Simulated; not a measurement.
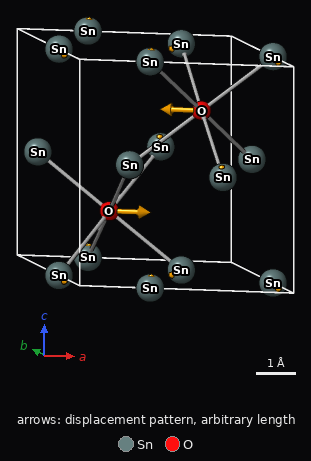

Phonons of a crystal of Sn3O (a generated structure), space group P6₃22 (No. 182), at the zone centre. The optical levels lie at 136i, 125i (×2), 34i (×2), 35 (×2), 44 (×2), 67 (×2), 76, 79, 79, 81 (×2), 108, 128 (×2), 152, 163 cm⁻¹. One mode is drawn. The orange arrows are the displacements of the atoms (eigenvector over the root of the mass), of arbitrary overall length and sign. Style: ball-and-stick. Shown: the cell of the calculation, slightly off an axis.

All numbers below come from an electronic-structure code, DFT PBEsol, scalar-relativistic, plane waves, PAW. Settings: plane-wave cutoff 420 eV; k-point mesh 6 × 6 × 6; occupations fermi dirac; smearing width 0.15 eV; no spin polarisation.

The frequencies depend somewhat on the k-mesh and the smearing.

> To which level does it belong?

The level at 128 cm⁻¹. This is the E₂ mode (doubly degenerate; one member of the set is drawn), optical level 12 of 14, counted from below (3 lower levels are imaginary, so the structure is unstable), Raman-active by symmetry. Atoms of one kind move against one another, with no net shift of any sublattice; it stretches short O–Sn bonds (2.45 Å); the kinetic energy is shared as O 71 %, Sn 29 %.

Timing: a run of the PBEsol phonon calculation behind this took 6.7 min of wall time on 2 threads of Intel Xeon Platinum 8375C (Ice Lake), with a peak memory of 3.7 GiB. Command: `dft run input.yaml --threads 2 --pin off --max-ram 6144MiB --backend cpu --events-out ev --progress --plain --runs-dir out`. The host was shared with other jobs. The program was a development build.
